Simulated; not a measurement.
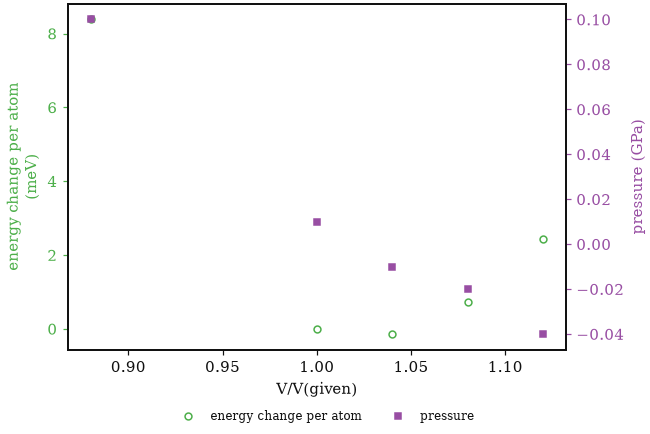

The plot gives the computed energy change per atom and pressure against V/V(given) for Cs, space group Fd-3m (No. 227).

Cell as given: a = 8.357 Å, b = 8.357 Å, c = 8.357 Å, α = 60.00°, β = 60.00°, γ = 60.00°; 2 atoms.

Computed with an electronic-structure code: plane-wave DFT, scalar-relativistic PAW made under PBE with cores redone for the functional, no dispersion; the given relaxed cell is scaled uniformly, energy at zero smearing counts from the unscaled cell, pressure at the given Fermi-Dirac smearing is positive in compression. Level: revPBE, no spin polarisation.

- wave cutoff: 420 eV
- smearing width: 0.1 eV
- k mesh: 5×5×5

V(given) is 206.38 Å³/atom.

The points at V/V(given) 0.92 and 0.96 are left out of the plot. What values does the calculation give there?

```
V/V(given)  energy change per atom (meV)  pressure (GPa)
      0.92                          4.03            0.06
      0.96                          1.32            0.04
```

Timing: 7 timed runs behind this (revPBE equation of state; inputs of 2 atoms) took 0.87 to 1.4 s of wall time each (median 1.1 s), on 2 threads (processor not recorded). The program was a development build.
